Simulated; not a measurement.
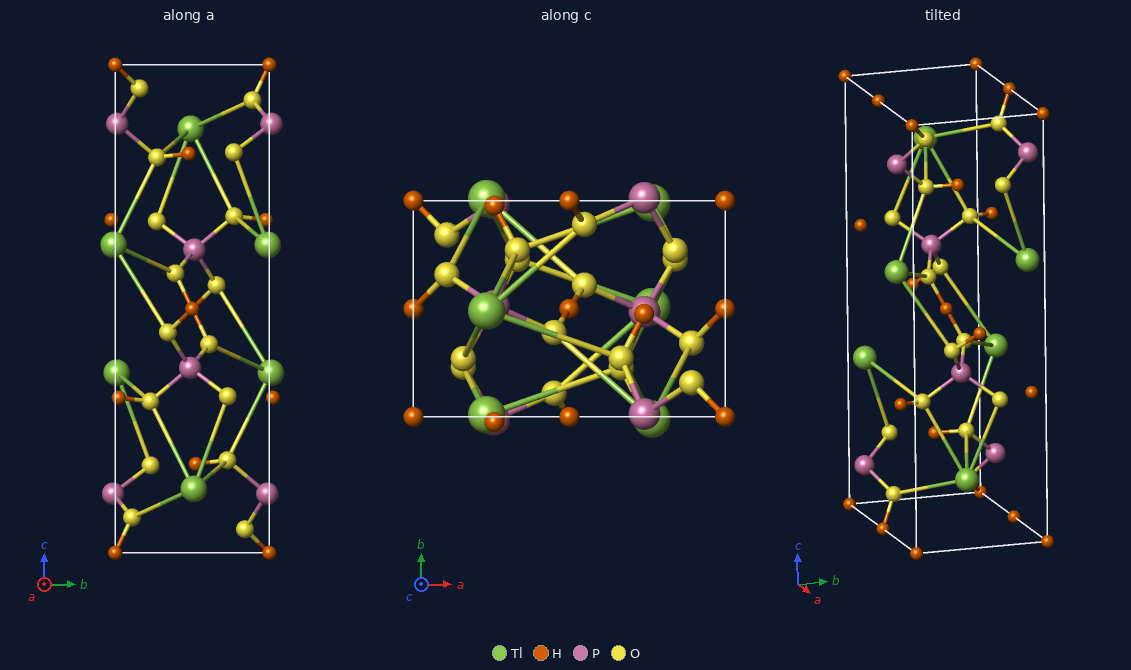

Structure drawing (ball-and-stick), viewed along the a axis, along the c axis and slightly off an axis. The parallelepiped is the conventional unit cell.

Cell dimensions are a = 6.52 Å, b = 4.52 Å, c = 14.31 Å, α = 90.00°, β = 91.76°, γ = 90.00°.

Sticks mark H–O up to 1.27 Å, O–P up to 2.01 Å, O–Tl up to 3.26 Å (cut-off distances).

The composition is TlPH2O4.

### To which atoms is each P bonded?

Four O in a tetrahedral arrangement at about 1.5 to 1.6 Å.

### How do the bonded atoms link up through the crystal?

The bonds build a three-dimensional framework.

The initial geometry was a structure as deposited in the Crystallography Open Database. Earlier steps of the study may have refined or changed the cell and positions. It went into a calculation with the program.

The run behind this (32 atoms in its input) took 5.1 min of wall time on one thread of Intel Xeon 6975P-C (Granite Rapids). The host was shared, so the time is rough. The program was a development build.
